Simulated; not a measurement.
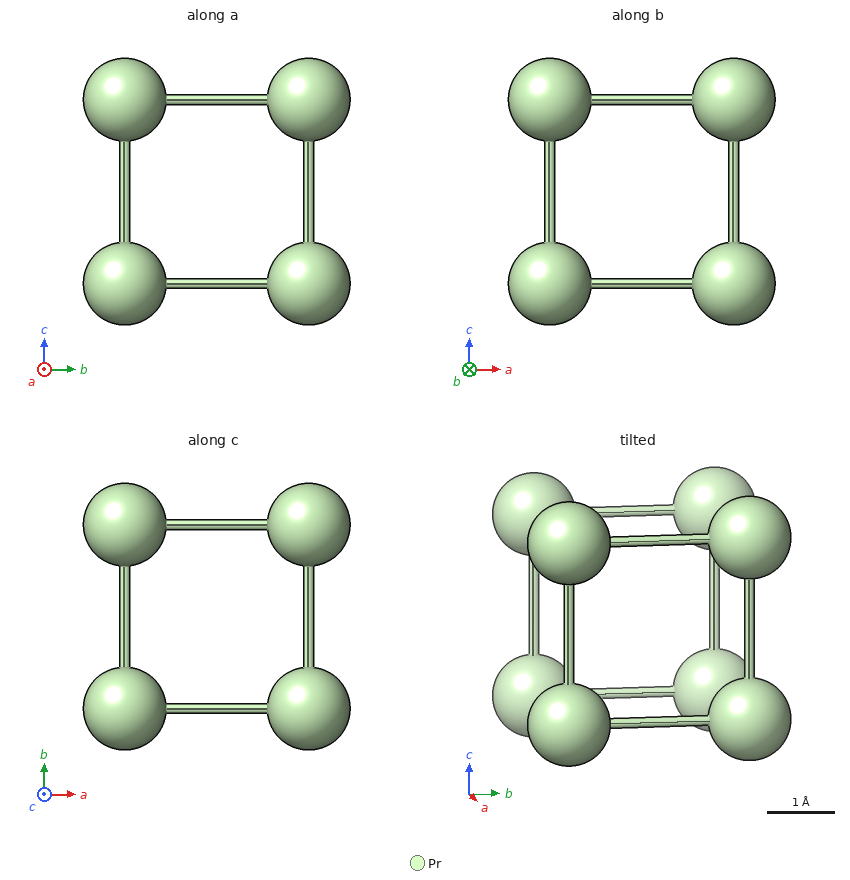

We look at a ball-and-stick model of the crystal along the a axis, along the b axis, along the c axis and slightly off an axis. The frame is the conventional unit cell; atoms at its boundary are shown with their periodic copies.

Lattice parameters: a = 2.7767 Å, b = 2.7767 Å, c = 2.7767 Å, α = 90.000°, β = 90.000°, γ = 90.000°.

Q: Give the structure in the form of a CIF in P1 with every atom of the cell.

A:
```cif
data_structure
_symmetry_space_group_name_H-M 'P 1'
_symmetry_Int_Tables_number 1
_cell_length_a 2.7767
_cell_length_b 2.7767
_cell_length_c 2.7767
_cell_angle_alpha 90.000
_cell_angle_beta 90.000
_cell_angle_gamma 90.000
_cell_volume 21.41
loop_
_atom_site_label
_atom_site_type_symbol
_atom_site_fract_x
_atom_site_fract_y
_atom_site_fract_z
_atom_site_occupancy
Pr1 Pr 0.0000 0.0000 0.0000 1
```

The model was built from a structure type filled with this element by a generator (whether the element takes this form wasn't checked). The cell was then strained or its atoms displaced on purpose. A calculation with the program used it as input.

The run behind this took 22 s of wall time on one thread (processor not recorded). The program was a development build.
